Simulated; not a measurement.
**GW calculation, with input and output: LiH**

- system: LiH (2 atoms in the cell)
- method: DFT, PBE, plane waves, PAW, no spin polarisation

The structure was built on a prototype by a generator. The geometry comes from this level: r2SCAN. It belongs to a series of runs on one base structure; here: G0W0 settings. Figures and captions count atoms from 1; the log counts them from 0 in places.

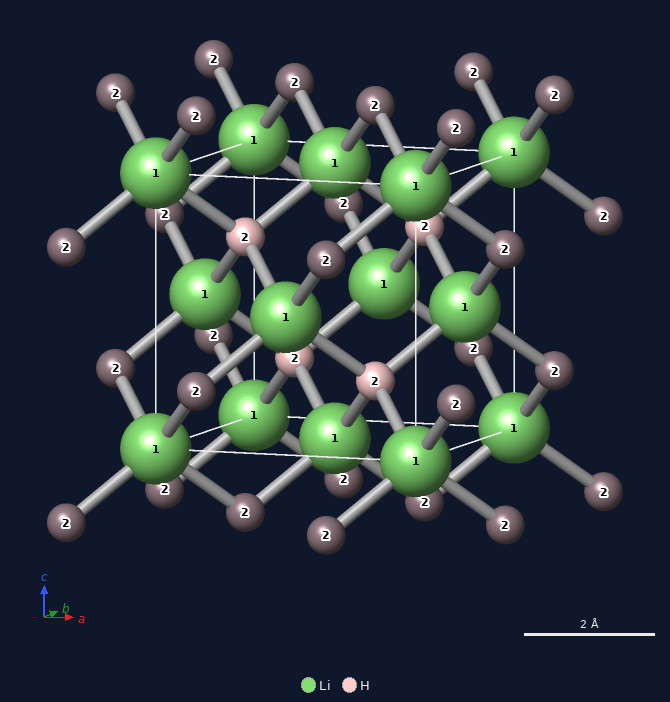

The structure as given in the input (ball-and-stick view of the cell 4 times as large as that of the calculation, set on its symmetry axes, seen slightly off an axis; neighbours outside the cell are drawn fainter; atoms are numbered from 1 in the order of the input). Near neighbours in the crystal (not all of them lie inside the picture): Li has 4 H at 1.86 Å; H has 4 Li at 1.86 Å.

## Input file
```yaml
crystal:
  lattice:
    - [0.0, 2.1451220117, 2.1451220117]
    - [2.1451220117, 0.0, 2.1451220117]
    - [2.1451220117, 2.1451220117, 0.0]
  atoms:
    - { symbol: Li, position: [0.0, 0.0, 0.0] }
    - { symbol: H, position: [0.25, 0.25, 0.25] }
kpoints:
  mp_grid: { grid: [4, 4, 4] }
hamiltonian:
  xc: pbe
scf:
  occupations: { method: fixed }
gw:
  n_empty_bands: 60
  ecut_chi: 80
  qp_bands: [v1, c1]
  qp_kpoints: band_edges
  screening: { model: godby_needs }
  plasmon_pole_fit_frequency: 5
```

Machine: 4 threads of an x86-64 CPU, shared host.

Run as:
```bash
dft run input.yaml --threads 4 --pin off --max-ram 3686MiB --backend cpu --events-out ev --progress --plain --runs-dir out
```

## Log
```
Engine: dft, x86_64-unknown-linux-gnu
Pseudopotentials: kind: paw
Pseudopotential: Li, paw, valence charge 3, recommended cutoff 420 eV (normal), Li.paw
Pseudopotential: H, paw, valence charge 1, recommended cutoff 420 eV (normal), H.paw
Functional definition: PBE
  parameter kappa = 0.804
  parameter beta = 0.06672455060314922
  exchange = pbe_x(kappa = kappa, mu = beta*pi^2/3)
  correlation = pbe_c(beta = beta)
Crystal: 2 atoms, lattice volume = 19.742 Å³
Basis set: ecut = 420 eV, 387 PW (Γ)
Bands: 6, of which v1, the nominal top of the filled ones, is band 2 counted from 1 (1 counted from 0)
Symmetry: 24 space group operations
Space group: F-43m (ITA 216), of the structure as read, at distance tolerance 2.7e-5 Å
k-points: 8 of 64 (time reversal used)
Non-local potential: Li, projectors of the file, l = 0: 3, l = 1: 2, l = 2: 1
Non-local potential: H, projectors of the file, l = 0: 2, l = 1: 1
PAW form: soft (Blöchl's): semilocal exchange-correlation on the pseudo side does not see the compensation charge
PAW one-centre angular grid: Li, 110 points (default); XC on 64 Gauss nodes
PAW one-centre angular grid: H, 110 points (default); XC on 64 Gauss nodes
Initial density: superposition of atomic densities (neutral atoms: chi_scale 0, normalization atom), corrected by the library's trained network
Initial wavefunctions: pseudopotential atomic-orbital guess
Functional: x = pbe(κ = 0.804, μ = 0.2195149727645171), c = pbe(β = 0.06672455060314922)
SCF iter   1: F=—  HF=-221.300544 eV  |F-HF|=—  |Δ(HF+E_count)|=         —  Δρ=2.52e-3  dr2=9.31e-4  ethr=1.77e-3  ⟨swp⟩=3.1  Hψ=322  notcnv=0  defer=8
preconditioner: auto → none  [insulator: Δε(μ)=4.163 eV  Ē_g=12.849 eV  n_scr=0 (ndim 8)  ℏωp=11.8 eV  f_vac=0.000  ε∞_Penn≈1.8]
SCF iter   2: F=—  HF=-221.300258 eV  |F-HF|=—  |Δ(HF+E_count)|=   2.86e-4  Δρ=8.11e-4  dr2=8.83e-5  ethr=2.33e-5  ⟨swp⟩=2.0  Hψ=128  notcnv=0  defer=9
SCF iter   3: F=—  HF=-221.300235 eV  |F-HF|=—  |Δ(HF+E_count)|=   2.30e-5  Δρ=8.95e-5  dr2=8.94e-7  ethr=2.21e-6  ⟨swp⟩=2.9  Hψ=73  notcnv=0  defer=11
iter 4 did not close the SCF: its close was put off for the readings that it lacked (scf_convergence_deferred on its scf_iter line)
SCF iter   4: F=-221.300237 eV  HF=-221.300237 eV  |F-HF|=1.29e-8  |Δ(HF+E_count)|=   1.66e-6  Δρ=6.87e-6  dr2=6.73e-9  ethr=2.23e-8  ⟨swp⟩=2.0  Hψ=56  notcnv=0  defer=13
iter 5 did not close the SCF: its close was put off for the readings that it lacked (scf_convergence_deferred on its scf_iter line)
SCF iter   5: F=-221.300237 eV  HF=-221.300237 eV  |F-HF|=3.95e-10  |Δ(HF+E_count)|=   1.67e-8  Δρ=1.09e-6  dr2=1.53e-10  ethr=1.68e-10  ⟨swp⟩=2.4  Hψ=61  notcnv=0  defer=13
SCF iter   6: F=-221.300237 eV  HF=-221.300237 eV  |F-HF|=4.55e-13  |Δ(HF+E_count)|=  3.56e-10  Δρ=8.09e-8  dr2=5.02e-13  ethr=3.83e-12  ⟨swp⟩=3.0  Hψ=242  notcnv=0
SCF 1 converged in 6 iterations: F = -221.300237 eV  dr2 = 5.02e-13
  greatest PAW one-centre occupation: 1.000 electrons in one spin orbital (limit 2), on the Li atom at site 0 (counted from 0), in its partial waves of l = 0
```

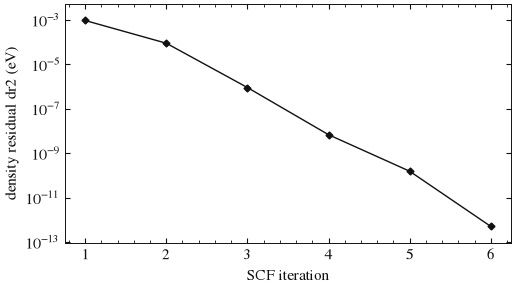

Convergence of the self-consistent field: density residual dr2 against the SCF iteration. The residual falls at every step.

```
NSCF: frozen V_eff on 8 k-points
G₀W₀ screening: q 1/8
G₀W₀ screening: q 2/8 (q-point 5)
G₀W₀ screening: q 3/8 (q-point 6)
G₀W₀ screening: q 4/8 (q-point 2)
G₀W₀ screening: q 5/8 (q-point 4)
G₀W₀ screening: q 6/8 (q-point 8)
G₀W₀ screening: q 7/8 (q-point 3)
G₀W₀ screening: q 8/8 (q-point 7)
G₀W₀ self-energy: k 1/4
G₀W₀ self-energy: k 2/4
G₀W₀ self-energy: k 3/4
G₀W₀ self-energy: k 4/4
NSCF: frozen V_eff on 1 k-points
SCF converged after 6 iterations
Free energy (F): -221.300237 eV
Harris-Foulkes:  -221.300237 eV  (|F-HF|=4.55e-13)
Internal energy: -221.300237 eV  (E = F + TS)
E sigma→0 (E₀):  -221.300237 eV
Fermi energy:    -1.125650 eV
--- Per-component energies (eV) ---
  E_band       = -93.617462
  E_kinetic    = 35.784082
  E_local      = -139.079616  (includes V_loc(G=0)·N_el)
  E_nonlocal   = -31.689939
  E_hartree    = 40.263229
  E_xc         = -19.998594
  E_vxc        = -25.785573  (∫ρ·V_xc dr)
  E_paw        = -21.560959  (= ΣΔE_a)
  E_vpaw       = -13.371672  (= ΣTr[D̂ρ^β])
  E_aug_tail   = -0.001196  (compensation charges beyond the density's cutoff)
  E_ewald      = -85.017244
  E_smearing   = -0.000000  (= −TS)
  E_closure    = -0.000000  (closes the sum)
  Σ components = -221.300237   (vs F -221.300237, Δ=0.00e0)
--- Band table (eV; the first three rows and the last of 8) ---
  k-point 0: bands = ["-44.4594", "-4.8350", "11.9320", "16.1307", "16.1307", "16.1307"]
  k-point 1: bands = ["-44.4481", "-3.8778", "7.2108", "14.4852", "14.4852", "14.6577"]
  k-point 2: bands = ["-44.4367", "-2.1960", "3.0715", "13.9196", "13.9196", "14.9208"]
  k-point 7: bands = ["-44.4294", "-1.1257", "5.2321", "5.7426", "9.8525", "16.9186"]
--- G₀W₀: ω_p = 5.0000 eV, 64 q-points, 60 empty bands' worth ---
  eigenvalues of the whole cell's RPA ε∞ on this k-mesh (on a slab, of 1 + 4πα/V) = 2.8539, 2.8539, 2.8539; static W/v taken at q = 0 is 0.350401
  GN-PPA: 6594/68199 pairs with Re ω̃² < 0 across q-mesh
  bands read: the sum over 62 bands ends inside a degenerate multiplet in 2 slots, whose members it reads at an even weight; the widest, k=0: bands 61 to 63 (counted from 1) at 2/3 each
  gw.qp_kpoints: band_edges: 4 of 8 stored k-points solved, in 1 pass; an edge of the gap read off the rows below is read off those points alone
    valence top: of the k-points left out ik 5 came nearest to being solved in a further pass, in band 2 (counted from 1, as in the quasiparticle table): it holds the edge there only if its correction is more favourable than any solved in that band by at least 1.335 eV; those differ by 0.077 eV
    conduction bottom: of the k-points left out ik 5 came nearest to being solved in a further pass, in band 3 (counted from 1, as in the quasiparticle table): it holds the edge there only if its correction is more favourable than any solved in that band by at least 1.754 eV; those differ by 0.087 eV
    ik  band        ε_KS         Σx   Σc(E_QP)       V_xc       Z   E_QP_lin       E_QP  E_QP is
     2     2     -2.1960   -14.5382     2.8186   -10.3040  0.7378    -3.6496    -3.6115  root
     2     3      3.0715    -3.6722    -3.2399    -7.5580  0.7985     3.7224     3.7173  root
     4     2     -1.8756   -14.4804     2.6812   -10.4101  0.7421    -3.2994    -3.2646  root
     4     3      4.4109    -3.2672    -3.4764    -7.4687  0.7928     5.1431     5.1360  root
     6     2     -1.4776   -14.4655     2.5715   -10.5391  0.7456    -2.8639    -2.8326  root
     6     3      6.0507    -3.2229    -3.5907    -7.5240  0.7922     6.7682     6.7610  root
     7     2     -1.1257   -14.8032     2.5154   -10.9487  0.7481    -2.4940    -2.4647  root
     7     3      5.2321    -2.2230    -3.8174    -6.7734  0.7870     5.9735     5.9652  root
```

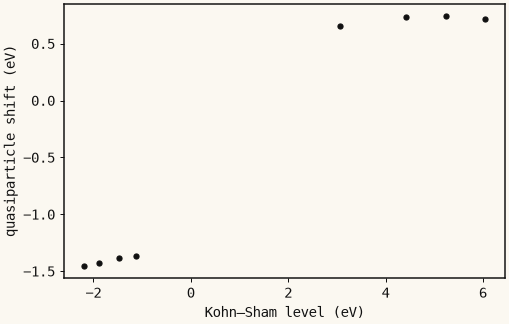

Quasiparticle corrections (linearised) against the Kohn–Sham levels, for the bands and k-points computed. On this mesh the gap goes from 4.20 to 6.18 eV.

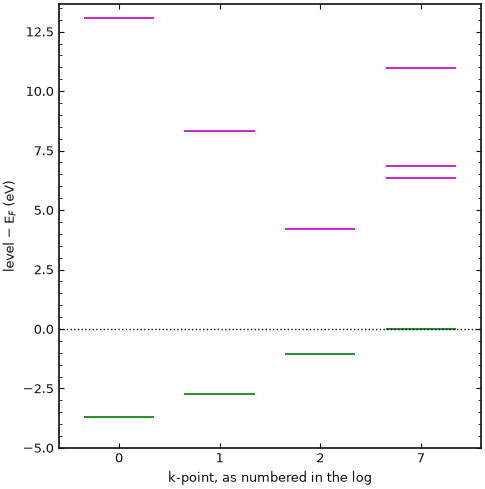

Kohn–Sham levels near the Fermi level (dotted) at the few k-points that the log prints; levels within 0.02 eV of each other stand side by side. Among these points the highest filled and lowest empty levels are 4.20 eV apart, which is the gap on the mesh.

## Summary

```tsv
quantity	value
outcome	converged
space group (tolerance 0.01 Å)	F-43m (216)
electrons treated	4
free energy	−221.3002 eV
Fermi energy	−1.126 eV
gap on the k-point mesh	4.20 eV
quasiparticle gap on the mesh	6.18 eV
wall time	3.4 s (CPU time 4.2 s)
peak memory	0.3 GiB
```

## Notes

Settings noted for this run: G0W0 settings. The GW levels are not extrapolated in basis or mesh. The k-point mesh may be coarse for a cell of this size, so the results may not be converged.
